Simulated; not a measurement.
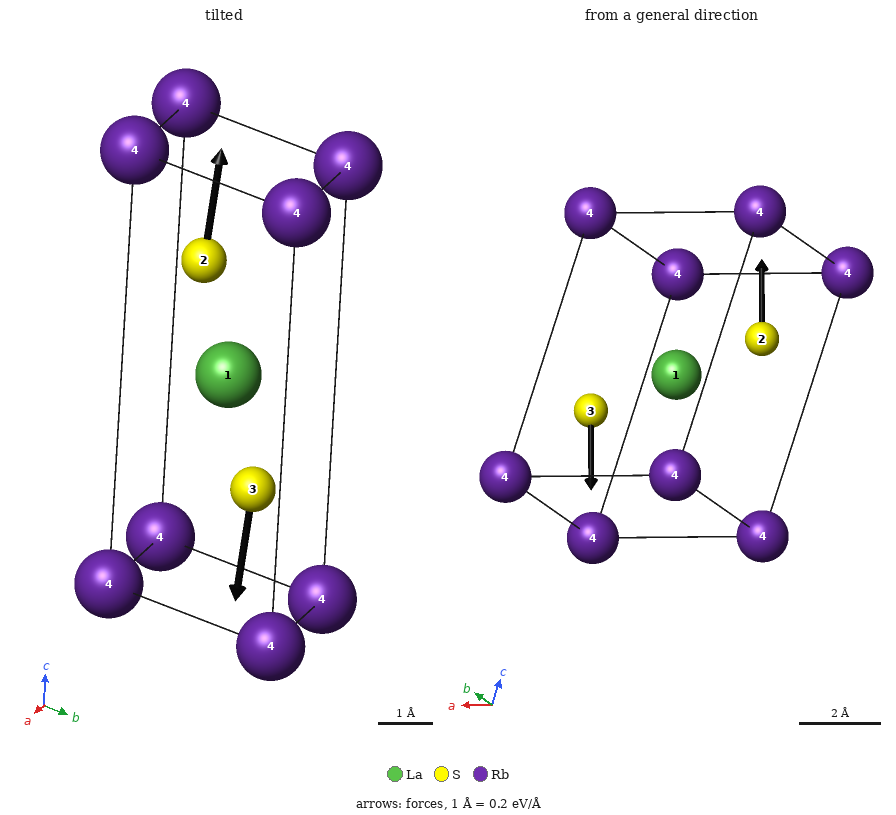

This spheres-only model is shown slightly off an axis and from a general direction. Atoms at the boundary of the simulation cell (the box) are drawn once for each face, edge or corner they touch. The arrows are the computed forces on the atoms.

System: RbLaS2. Method: DFT, PAW plane waves, r2SCAN; a cutoff energy of 500 eV, a 7×7×7 k-point mesh, Fermi-Dirac smearing of 0.02 eV, no spin polarisation.

Q: Is the structure at a minimum of the energy?

A: No. The atoms still feel forces of up to about 0.36 eV/Å, far above a usual threshold of 0.01 to 0.03 eV/Å.

Q: Which atom carries the strongest force?

A: S2 and S3, about 0.36 eV/Å.

The geometry is that of a generated cell, made by putting these elements into a known structure type (the compound may or may not exist in this form), without relaxation. The program was used for an electronic-structure calculation on it.

The run behind this (4 atoms in its input) took 50 s on one thread (processor not recorded). The program was a development build.
